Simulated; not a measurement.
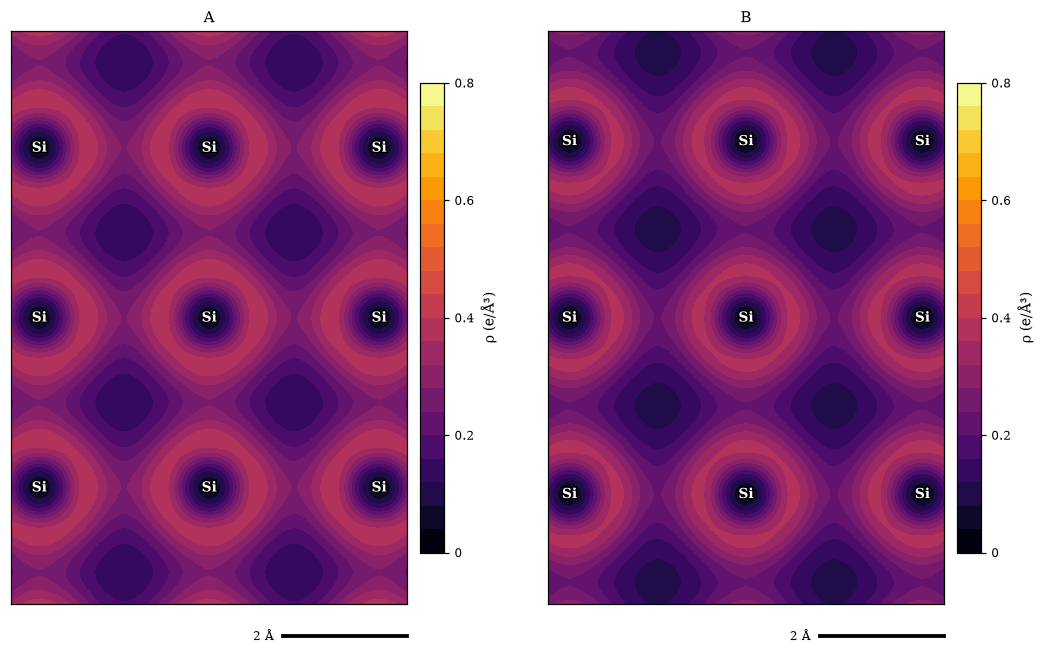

Si. The valence charge density (pseudo) of two cells that differ in size, on the (110) plane of each (indices in the axes of the calculation cell), at one length scale and on one colour scale; one has 14.6 and the other 16.3 Å³ an atom.

Level of theory: DFT, revPBE, plane waves (420 eV) with PAW, scalar-relativistic.

The density is the valence pseudo-density of a PAW calculation; it isn't the true density close to the nuclei.

The larger cell:

```cif
data_structure
_symmetry_space_group_name_H-M 'P 1'
_symmetry_Int_Tables_number 1
_cell_length_a 2.8472
_cell_length_b 2.8472
_cell_length_c 2.8472
_cell_angle_alpha 60.000
_cell_angle_beta 60.000
_cell_angle_gamma 60.000
_cell_volume 16.32
loop_
_atom_site_label
_atom_site_type_symbol
_atom_site_fract_x
_atom_site_fract_y
_atom_site_fract_z
_atom_site_occupancy
Si1 Si 0.00000 0.00000 0.00000 1
```

The smaller cell: a = 2.742 Å, b = 2.742 Å, c = 2.742 Å, α = 60.00°, β = 60.00°, γ = 60.00°.

Question: Which panel shows the smaller cell, and what does the compression change?

Answer: Panel A is the smaller cell, by 11 % in volume. From the larger cell to the smaller, Si–Si goes from 2.85 to 2.74 Å, and the density at its midpoint from 0.24 to 0.28 e/Å³.

Run times: of two timed runs behind this, the shorter took 1.2 s of wall time and the longer 2.3 s, on 2 threads of Intel Xeon Platinum 8488C (Sapphire Rapids). For example: revPBE equation of state, 1.2 s. The hosts were shared, so the times are rough. The program was a development build.
